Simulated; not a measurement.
C: space group Fmmm (No. 69), a = 2.467 Å, b = 4.272 Å, c = 8.465 Å, α = 90.00°, β = 90.00°, γ = 90.00°. Origin: coordinates from a relaxation with DFT PBE, scalar-relativistic, plane waves, PAW; the starting structure was generated, so it need not be a known form of this composition. Forms under 0.4 % of the area are left out.

Q: Estimate the growth shape by the BFDH rule (face distance proportional to 1/d, absences counted).

A: The forms computed, by share of the surface:

| form | faces | d (Å) | share of area (%) |
| --- | --- | --- | --- |
| {002} | 2 | 4.232 | 47.0 |
| {111} | 8 | 2.071 | 35.7 |
| {020} | 2 | 2.136 | 17.3 |

Widths along a, b and c stand as 1.00 : 0.81 : 0.41.

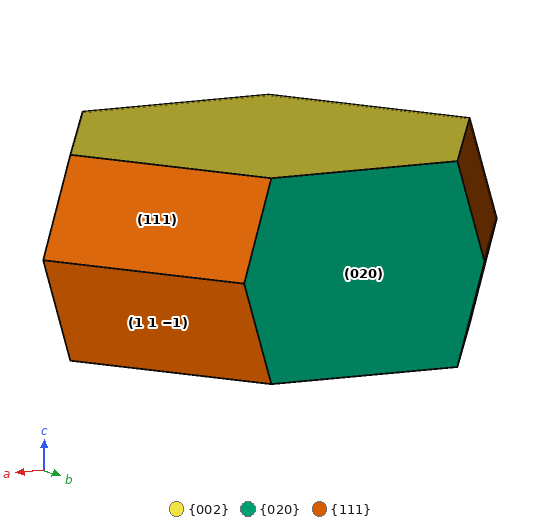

The computed shape, faces indexed. The rule is geometric and ignores bonding and growth conditions.

The PBE cell relaxation behind this (2 atoms in its input) took 2.6 min of wall time on one thread (processor not recorded). The program was a development build.
